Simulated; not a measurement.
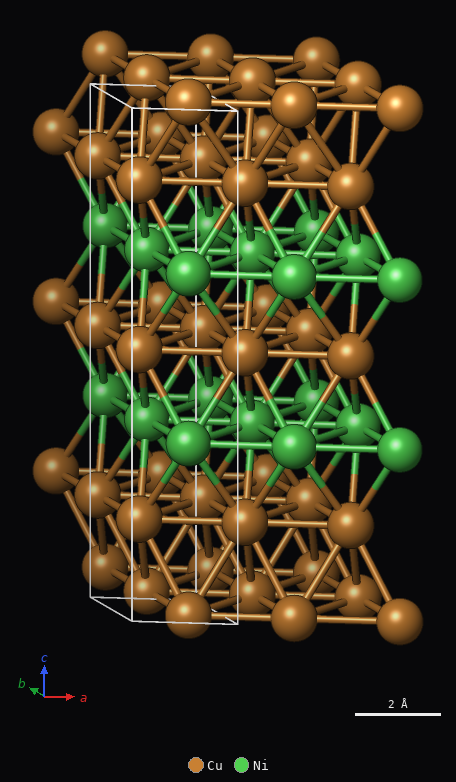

*The structure (ball-and-stick view of the cell of the calculation, repeated 3 × 3 × 1, seen slightly off an axis). An atom can appear more than once, as a periodic image.*

Near neighbours in the periodic cell (some may lie outside the picture): Cu has 9 Cu at 2.52 to 2.58 Å and 3 Ni at 2.53 Å; Cu has 6 Cu at 2.52 Å and 6 Ni at 2.54 Å; Cu has 12 Cu at 2.52 to 2.58 Å; Ni has 6 Cu at 2.53 to 2.54 Å and 6 Ni at 2.52 Å.

Band-structure calculation of Cu$_{2}$Ni

- system: Cu$_{2}$Ni (6 atoms in the cell)
- method: DFT PBE, scalar-relativistic, plane waves, PAW, no spin polarisation

The structure was made by a generator, so it may or may not be a known phase.

### Input
```yaml
crystal:
  lattice:
    - [2.523179797, 0.0, 0.0]
    - [-1.2615898985, 2.1851378026, 0.0]
    - [0.0, 0.0, 12.5531938]
  atoms:
    - { symbol: Cu, position: [0.3333333333, 0.6666666667, 0.830284] }
    - { symbol: Cu, position: [0.3333333333, 0.6666666667, 0.169716] }
    - { symbol: Cu, position: [0.3333333333, 0.6666666667, 0.5] }
    - { symbol: Cu, position: [0.6666666667, 0.3333333333, 0.0] }
    - { symbol: Ni, position: [0.6666666667, 0.3333333333, 0.334525] }
    - { symbol: Ni, position: [0.6666666667, 0.3333333333, 0.665475] }
basis:
  ecutwfc: 420
kpoints:
  mp_grid: { grid: [18, 18, 4] }
  band_path:
    path:
      - [[0.0, 0.0, 0.0], [0.5, 0.0, 0.0], [0.33333333, 0.33333333, 0.0], [0.0, 0.0, 0.0], [0.0, 0.0, 0.5], [0.5, 0.0, 0.5], [0.33333333, 0.33333333, 0.5], [0.0, 0.0, 0.5]]
      - [[0.5, 0.0, 0.5], [0.5, 0.0, 0.0]]
      - [[0.33333333, 0.33333333, 0.5], [0.33333333, 0.33333333, 0.0]]
    npoints: 14
hamiltonian:
  xc: pbe
scf:
  occupations: { method: gaussian, width: 0.1 }
  n_extra_bands: 15
output:
  forces: true
  stress: true
  eigenvalues: true
  populations: true
  dos: { projected: true, de: 0.02, nscf_kmesh: { grid: [22, 22, 5] } }
  bader: true
  write_density: true
  write_potential: true
  elf: true
  volumetric_format: npy
```

Run as:
```bash
dft run input.yaml --threads 4 --pin off --max-ram 8192MiB --backend cpu --events-out ev --progress --plain --runs-dir out
```

### Log
```
scf.n_extra_bands = 15 over 56 filled bands (N_el = 112.0): the run solves 71 bands
Engine: dft, x86_64-unknown-linux-gnu
Pseudopotentials: kind: paw
Pseudopotential: Cu, paw, valence charge 19, recommended cutoff 420 eV (normal), Cu.paw
Pseudopotential: Ni, paw, valence charge 18, recommended cutoff 420 eV (normal), Ni.paw
Functional definition: PBE
  parameter kappa = 0.804
  parameter beta = 0.06672455060314922
  exchange = pbe_x(kappa = kappa, mu = beta*pi^2/3)
  correlation = pbe_c(beta = beta)
Crystal: 6 atoms, lattice volume = 69.212 Å³
Basis set: ecut = 420 eV, 1367 PW (Γ), exchange–correlation on 36×36×180 points (8 copies of the dense FFT grid, shifted against one another)
Bands: 71, of which v1, the nominal top of the filled ones, is band 56 counted from 1 (55 counted from 0)
Symmetry: 12 space group operations
Space group: P-6m2 (ITA 187), of the structure as read, at distance tolerance 4.1e-5 Å
k-points: 111 of 1296 (time reversal used)
Non-local potential: Cu, projectors of the file, l = 0: 3, l = 1: 2, l = 2: 3, l = 3: 1
Non-local potential: Ni, projectors of the file, l = 0: 3, l = 1: 2, l = 2: 3, l = 3: 1
PAW form: soft (Blöchl's): semilocal exchange-correlation on the pseudo side does not see the compensation charge
PAW one-centre angular grid: Cu, 590 points (default); XC on 64 Gauss nodes
PAW one-centre angular grid: Ni, 590 points (default); XC on 64 Gauss nodes
Initial density: superposition of atomic densities (neutral atoms: chi_scale 0, normalization atom), corrected by the library's trained network
Initial wavefunctions: pseudopotential atomic-orbital guess
Functional: x = pbe(κ = 0.804, μ = 0.2195149727645171), c = pbe(β = 0.06672455060314922)
SCF iter   1: F=—  HF=-38180.029970 eV  |F-HF|=—  |Δ(HF+E_count)|=         —  Δρ=7.86e-3  dr2=2.63e-2  ethr=1.77e-3  ⟨swp⟩=5.1  Hψ=24763  notcnv=0  defer=391
preconditioner: auto → Kerker (q_TF=auto, 2.956 Å⁻¹)  [metal: Δε(μ)=0.010 eV  Ē_g=11.417 eV  σ=0.100 eV  W_gap=0.06  n_scr=28 (ndim 8)  ℏωp=35.7 eV  f_vac=0.000  D(μ)=4.28/eV (n_scr^D=54)]
SCF iter   2: F=—  HF=-38180.027400 eV  |F-HF|=—  |Δ(HF+E_count)|=   2.57e-3  Δρ=1.95e-3  dr2=3.25e-3  ethr=2.35e-5  ⟨swp⟩=2.0  Hψ=10647  notcnv=0  defer=426
SCF iter   3: F=—  HF=-38180.027168 eV  |F-HF|=—  |Δ(HF+E_count)|=   2.32e-4  Δρ=9.06e-4  dr2=1.35e-3  ethr=2.90e-6  ⟨swp⟩=1.2  Hψ=7012  notcnv=0  defer=426
SCF iter   4: F=—  HF=-38180.027048 eV  |F-HF|=—  |Δ(HF+E_count)|=   1.20e-4  Δρ=4.41e-4  dr2=2.66e-4  ethr=1.21e-6  ⟨swp⟩=1.4  Hψ=7784  notcnv=0  defer=426
SCF iter   5: F=—  HF=-38180.027023 eV  |F-HF|=—  |Δ(HF+E_count)|=   2.54e-5  Δρ=2.38e-4  dr2=1.28e-4  ethr=2.37e-7  ⟨swp⟩=2.0  Hψ=9680  notcnv=0  defer=426
SCF iter   6: F=—  HF=-38180.027017 eV  |F-HF|=—  |Δ(HF+E_count)|=   5.19e-6  Δρ=6.75e-5  dr2=7.53e-6  ethr=1.14e-7  ⟨swp⟩=1.7  Hψ=7750  notcnv=0  defer=426
SCF iter   7: F=—  HF=-38180.027043 eV  |F-HF|=—  |Δ(HF+E_count)|=   2.56e-5  Δρ=5.29e-5  dr2=7.28e-6  ethr=6.72e-9  ⟨swp⟩=2.1  Hψ=10708  notcnv=0  defer=426
SCF iter   8: F=—  HF=-38180.027043 eV  |F-HF|=—  |Δ(HF+E_count)|=   2.25e-7  Δρ=3.43e-5  dr2=6.34e-7  ethr=6.50e-9  ⟨swp⟩=1.2  Hψ=7040  notcnv=0  defer=426
SCF iter   9: F=—  HF=-38180.027043 eV  |F-HF|=—  |Δ(HF+E_count)|=   1.13e-7  Δρ=1.25e-5  dr2=3.23e-7  ethr=5.66e-10  ⟨swp⟩=2.0  Hψ=11301  notcnv=0  defer=426
SCF iter  10: F=-38180.027043 eV  HF=-38180.027043 eV  |F-HF|=4.07e-8  |Δ(HF+E_count)|=   1.01e-8  Δρ=4.89e-6  dr2=4.26e-8  ethr=8.93e-11  ⟨swp⟩=12.1  Hψ=57284  notcnv=0
SCF 1 converged in 10 iterations: F = -38180.027043 eV  dr2 = 4.26e-8
  greatest PAW one-centre occupation: 1.001 electrons in one spin orbital (limit 2), on the Ni atom at site 5 (counted from 0), in its partial waves of l = 1
```

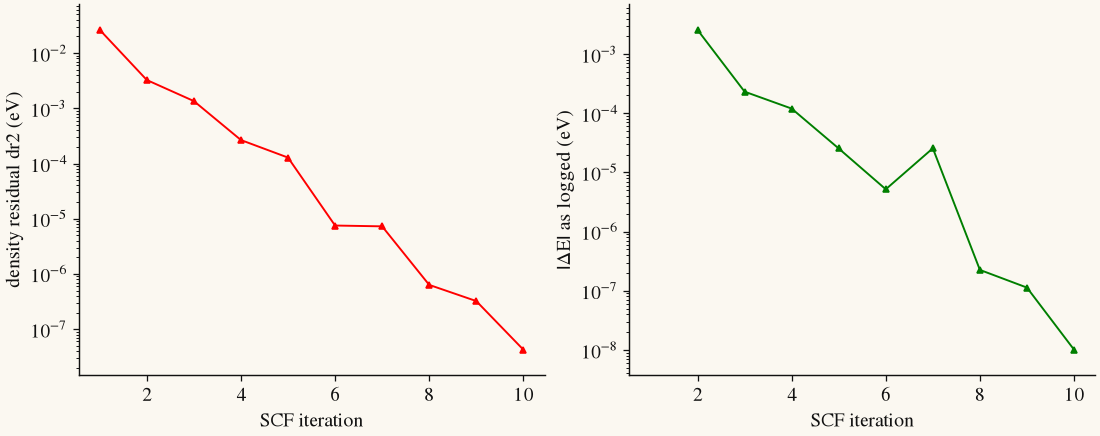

*Convergence of the self-consistent field: density residual dr2 and size of the energy change against the SCF iteration.*

The residual falls at every step.

```
NSCF: frozen V_eff on 129 k-points
NSCF: frozen V_eff on 156 k-points
SCF converged after 10 iterations
Free energy (F): -38180.027043 eV
Harris-Foulkes:  -38180.027043 eV  (|F-HF|=4.07e-8)
Internal energy: -38180.006432 eV  (E = F + TS)
E sigma→0 (E₀):  -38180.016737 eV
Entropy (-TS):   -0.020611 eV (-3.435 meV/atom)
Fermi energy:    17.006952 eV
--- Per-component energies (eV) ---
  E_band       = -2008.598423
  E_kinetic    = 1765.173529
  E_local      = -23121.643929  (includes V_loc(G=0)·N_el)
  E_nonlocal   = 2833.354242
  E_hartree    = 10028.754311
  E_xc         = -527.536079
  E_vxc        = -680.593331  (∫ρ·V_xc dr)
  E_paw        = -9913.377890  (= ΣΔE_a)
  E_vpaw       = -2862.396508  (= ΣTr[D̂ρ^β])
  E_aug_tail   = 0.001931  (compensation charges beyond the density's cutoff)
  E_ewald      = -19244.732546
  E_smearing   = -0.020611  (= −TS)
  E_closure    = -0.000000  (closes the sum)
  Σ components = -38180.027043   (vs F -38180.027043, Δ=0.00e0)
--- Forces (eV/Å), atoms counted from 1 ---
  atom   1  Cu     0.00000000     0.00000000    -0.00105277
  atom   2  Cu     0.00000000     0.00000000     0.00105277
  atom   3  Cu     0.00000000     0.00000000     0.00000000
  atom   4  Cu    -0.00000000    -0.00000000    -0.00000000
  atom   5  Ni    -0.00000000    -0.00000000     0.00018901
  atom   6  Ni    -0.00000000    -0.00000000    -0.00018901
  max |Σ_I F_I| component: 3.70e-17 eV/Å
--- Stress (GPa, compression-positive) ---
        0.019874       0.000000      -0.000000
        0.000000       0.019874       0.000000
       -0.000000       0.000000       0.005385
  P = ⅓ Tr σ = 0.0150 GPa (0.150 kbar)
--- Band table (eV; the first three rows and the last of 111) ---
  k-point 0: bands = ["-95.5934", "-95.5012", "-95.5011", "-95.3698", "-85.7635", "-85.7635", "-52.9533", "-52.9266", "-52.9266", "-52.8664", "-52.8524", "-52.8237", "-52.8237", "-52.8235", "-52.8235", "-52.7340", "-52.6925", "-52.6925", "-46.1426", "-46.1426", "-46.1426", "-46.1426", "-46.0462", "-46.0456", "7.7826", "8.7671", "8.8821", "11.0620", "11.3467", "12.2002", "13.8021", "13.9347", "14.0241", "14.0241", "14.1241", "14.1241", "14.1754", "14.2142", "14.2142", "14.3020", "14.3020", "14.7553", "14.7553", "14.8887", "14.9607", "14.9607", "14.9921", "14.9921", "15.0697", "15.2145", "15.2145", "15.5976", "15.5976", "15.7396", "15.7396", "16.1882", "16.6563", "16.6563", "16.6777", "16.6777", "21.3155", "25.9085", "26.1719", "33.8208", "33.9794", "38.9602", "39.2210", "39.2405", "39.7595", "39.7595", "40.3743"]
  k-point 1: bands = ["-95.5934", "-95.5012", "-95.5011", "-95.3698", "-85.7635", "-85.7635", "-52.9533", "-52.9266", "-52.9266", "-52.8664", "-52.8524", "-52.8237", "-52.8237", "-52.8235", "-52.8235", "-52.7340", "-52.6925", "-52.6925", "-46.1426", "-46.1426", "-46.1426", "-46.1426", "-46.0462", "-46.0456", "7.8328", "8.4195", "9.3343", "10.6023", "11.6666", "12.1793", "13.8013", "13.8622", "14.0244", "14.0244", "14.1239", "14.1239", "14.2147", "14.2147", "14.3007", "14.3007", "14.3771", "14.7583", "14.7583", "14.8538", "14.9364", "14.9364", "15.0239", "15.0239", "15.1483", "15.2013", "15.2013", "15.6040", "15.6040", "15.7366", "15.7366", "15.9388", "16.6560", "16.6560", "16.6780", "16.6780", "21.7332", "24.3821", "27.8602", "31.8167", "36.0177", "38.9547", "39.1263", "39.4049", "39.7956", "39.7956", "39.9926"]
  k-point 2: bands = ["-95.5933", "-95.5012", "-95.5010", "-95.3697", "-85.7635", "-85.7635", "-52.9533", "-52.9266", "-52.9266", "-52.8664", "-52.8523", "-52.8237", "-52.8237", "-52.8235", "-52.8235", "-52.7340", "-52.6925", "-52.6925", "-46.1426", "-46.1426", "-46.1426", "-46.1426", "-46.0462", "-46.0456", "7.9138", "8.2207", "9.7801", "10.1255", "11.8419", "12.1461", "13.8012", "13.8238", "14.0246", "14.0246", "14.1238", "14.1238", "14.2152", "14.2152", "14.2994", "14.2994", "14.5879", "14.7613", "14.7613", "14.7914", "14.9225", "14.9225", "15.0474", "15.0474", "15.1860", "15.1860", "15.4122", "15.4944", "15.6105", "15.6105", "15.7333", "15.7333", "16.6557", "16.6557", "16.6783", "16.6783", "22.5175", "23.2337", "29.6669", "29.9210", "37.9233", "38.3038", "38.9994", "39.1039", "39.6502", "39.7033", "39.8434"]
  k-point 110: bands = ["-95.5808", "-95.4889", "-95.4889", "-95.3574", "-85.7424", "-85.7424", "-52.9958", "-52.9939", "-52.9345", "-52.8908", "-52.8904", "-52.8896", "-52.8826", "-52.8533", "-52.8508", "-52.7596", "-52.7593", "-52.7208", "-46.2444", "-46.2443", "-46.2440", "-46.2439", "-46.0252", "-46.0251", "13.0165", "13.0920", "13.1729", "13.2062", "13.2666", "13.3570", "13.4096", "13.4225", "13.5261", "13.5934", "13.6739", "13.6999", "13.8092", "13.9148", "13.9742", "14.3177", "14.4174", "14.4739", "14.7931", "15.0212", "15.2738", "15.4106", "15.4842", "15.7739", "15.8064", "15.8183", "16.0920", "16.1460", "16.4755", "16.6364", "20.7696", "20.8450", "20.9994", "21.1991", "21.3684", "21.5553", "21.5852", "22.1425", "23.0186", "23.4021", "24.4910", "24.9143", "26.4366", "26.8064", "26.8364", "27.1122", "27.1417"]
--- Löwdin populations: 6 sites ---
  site symbol       q [e]
     0     Cu     18.7964
     1     Cu     18.7964
     2     Cu     18.7633
     3     Cu     18.8310
     4     Ni     17.8728
     5     Ni     17.8728
  spilling = 0.009530 (of n_electrons = 112.000000)
--- Bader charges: 6 sites ---
  site symbol  charge [e]  shift [e]
     0     Cu      0.0244     0.0002
     1     Cu      0.0243     0.0002
     2     Cu      0.0439     0.0003
     3     Cu      0.0055     0.0000
     4     Ni     -0.0490     0.0003
     5     Ni     -0.0490     0.0003
  estimated error of the sums over rays = 4.1e-4 e
```

### File bader_charges.tsv
```
# site	symbol	x_ang	y_ang	z_ang	partial_charge_e	electrons	volume_ang3	relative_density_drop	shared_charge_e	partial_wave_shift_e
# quadrature_error_electrons = 4.1e-4
0	Cu	0.0000	1.4568	10.4227	0.02435	28.97565	11.49	-	0.02435	0.00018
1	Cu	0.0000	1.4568	2.1305	0.02434	28.97566	11.49	-	0.02434	0.00018
2	Cu	0.0000	1.4568	6.2766	0.04388	28.95612	11.29	-	0.04388	0.00025
3	Cu	1.2616	0.7284	0.0000	0.00551	28.99449	11.74	-	0.00551	0.00001
4	Ni	1.2616	0.7284	4.1994	-0.04905	28.04905	11.60	-	-0.04905	0.00031
5	Ni	1.2616	0.7284	8.3538	-0.04904	28.04904	11.60	-	-0.04904	0.00031
```

### File populations.tsv
```
# site	symbol	l	j	q
# orbitals = lowdin
# n_electrons = 112.000000
# spilling = 0.009530
0	Cu	0_3S	-	1.996169
0	Cu	0_4S	-	1.018136
0	Cu	1_3P	-	5.998958
0	Cu	2_3D	-	9.783104
1	Cu	0_3S	-	1.996169
1	Cu	0_4S	-	1.018136
1	Cu	1_3P	-	5.998958
1	Cu	2_3D	-	9.783104
2	Cu	0_3S	-	1.996228
2	Cu	0_4S	-	0.997264
2	Cu	1_3P	-	5.998811
2	Cu	2_3D	-	9.771001
3	Cu	0_3S	-	1.996145
3	Cu	0_4S	-	1.040290
3	Cu	1_3P	-	5.999086
3	Cu	2_3D	-	9.795435
4	Ni	0_3S	-	1.996325
4	Ni	0_4S	-	0.953855
4	Ni	1_3P	-	5.998575
4	Ni	2_3D	-	8.924083
5	Ni	0_3S	-	1.996325
5	Ni	0_4S	-	0.953855
5	Ni	1_3P	-	5.998575
5	Ni	2_3D	-	8.924083
```

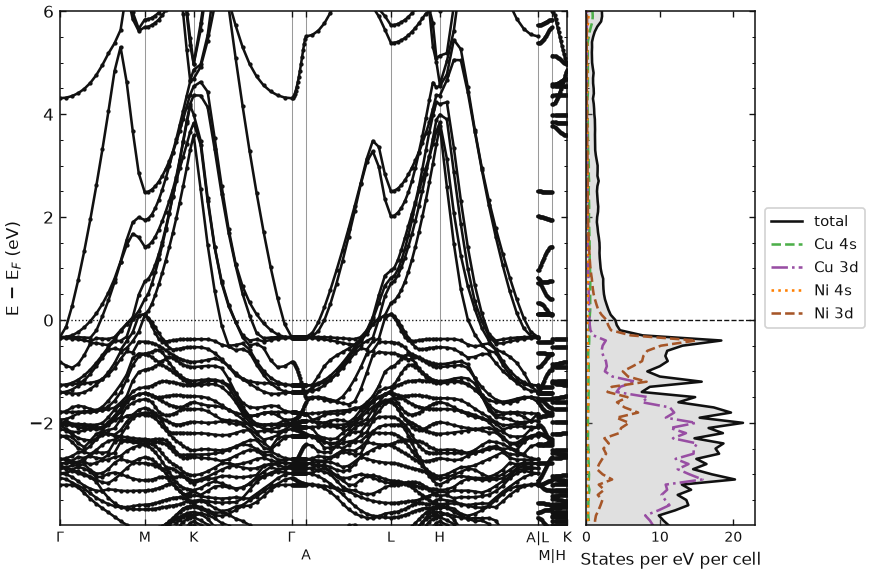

*Band structure along Γ–M–K–Γ–A–L–H–A|L–M|H–K and density of states (projected on Löwdin-orthogonalised atomic shells), with energies from the Fermi level.*

Bands cross the Fermi level: a metal at this level of theory.

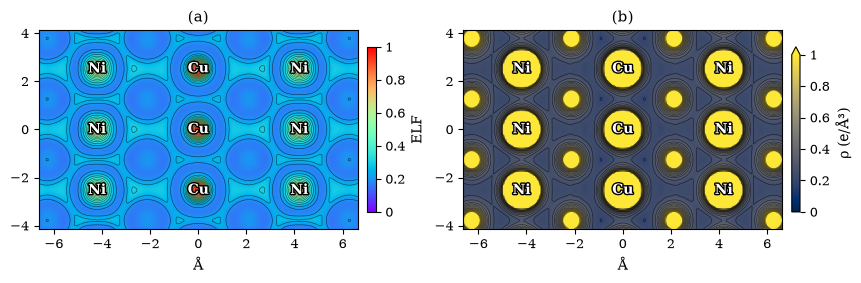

*(a) ELF; (b) valence charge density (pseudo) on the (11̄0) plane of the conventional cell.*

The section cuts through Cu and Ni sites. Cu–Cu (2.52 Å): ρ at the midpoint is about 0.28 e/Å³; the ELF is about 0.20 at the midpoint (no localised pair between them). Ni–Ni (2.52 Å): ρ at the midpoint is about 0.3 e/Å³; the ELF is about 0.25 at the midpoint (no shared electron pair). Away from the nuclei the density in this plane falls to 0.2 e/Å³ at its lowest. The strong features right at Cu and Ni lie inside the PAW spheres (semicore, d or f shells) and say nothing about bonding. The plotted fields are those of the smooth pseudo-waves, so they aren't physical inside the PAW spheres.

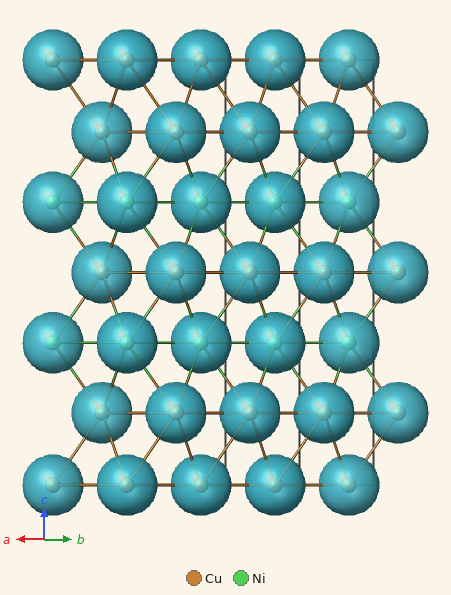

*Isosurface of the valence pseudo-density at 0.6 e/Å³ (cyan), seen along [110]. Sticks mark near contacts. The outline is the cell set on symmetry axes.*

At this value the density breaks into separate islands; it holds about 85 % of the electrons treated as valence (semicore included). It is pinched off along the Cu–Cu (2.52 Å), Ni–Ni (2.52 Å), Cu–Ni (2.53 Å) and Cu–Cu (2.58 Å) contacts. On the grid the lowest density along these lines, outside the cores, is 0.28 e/Å³ (Cu–Cu, 2.52 Å), 0.3 e/Å³ (Ni–Ni, 2.52 Å), 0.29 e/Å³ (Cu–Ni, 2.53 Å) and 0.26 e/Å³ (Cu–Cu, 2.58 Å).

### Results in brief

```tsv
quantity	value
outcome	converged
space group (tolerance 0.01 Å)	P-6m2 (187)
electrons treated	112
free energy	−38180.0270 eV
Fermi energy	17.007 eV
gap on the k-point mesh	none (metallic)
pressure	0.02 GPa
largest force (length of the vector)	0.001 eV/Å
hardware	4 threads of Intel Xeon @ 2.50GHz (Skylake/Cascade Lake), 128 GiB of memory available, shared host
wall time	67 s (CPU time 4.3 min)
peak memory	0.96 GiB
```

The run has no spin polarisation, so a magnetic state may lie lower.
